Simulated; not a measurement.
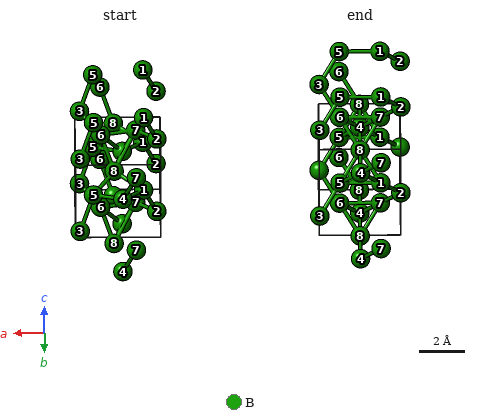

The structure of a crystal of B (a generated structure, set up in P-4n2) (coarse preliminary run) before (left) and after (right) a relaxation, at one scale.

Style: ball-and-stick. Shown: the cell of the calculation, repeated 1 × 2 × 2 with one cell outlined, from a free direction.

Computed with DFT PBE, scalar-relativistic, plane waves, PAW. Set-up: plane-wave cutoff 420 eV; k-point mesh 4 × 4 × 4; occupations gaussian; smearing width 0.1 eV; no spin polarisation; cell and atoms relaxed; force threshold 0.04 eV/Å; at most 70 steps.

**Describe what moved and what it gained.**

The largest moves relative to the cell, 0.42 Å, are those of 8 atoms (B1, B2, B3, B4 and others). B2 goes along [−2 −2 3]. Cell: a = b 3.825 → 3.655 Å (−4.4 %), c 3.923 → 4.654 Å (+18.6 %). Volume +8.4 %. Some distances before and after: B1–B5 2.281 → 1.828 Å, B1–B3 2.084 → 1.739 Å, B1–B5 (another image) 1.618 → 1.828 Å, B1–B4 1.662 → 1.739 Å. Among the angles between lasting bonds that change: B5–B3–B7 131.9° → 180.0°, B1–B3–B6 144.4° → 180.0°, B2–B3–B6 154.0° → 121.7°. The space group (tolerance 0.01 Å) goes from P-4n2 (No. 118) to I4_1/amd (No. 141). Over 6 accepted moves (8 points after the start) the energy falls by 3.276 eV per cell of the calculation. Largest force component: 0.84 eV/Å at the start, 0.0023 eV/Å at the end. Pressure: 29.84 GPa at the start and 0.04 GPa at the end. The SCF was repeated twice at an unchanged geometry on a basis and grid sized afresh for the cell, which shifted the energy by 54.9 meV per cell of the calculation at most.

Limits of the set-up: the k-point mesh may be coarse for a cell with partly filled bands.

The PBE cell relaxation behind this (8 atoms in its input) took 22 s on one thread of Arm Neoverse V1, with a peak memory of 0.31 GiB. Command: `dft run input.yaml --threads 1 --pin off --max-ram 2560MiB --backend cpu --events-out ev --progress --plain --runs-dir out`. The host was shared, and the program was a development build.
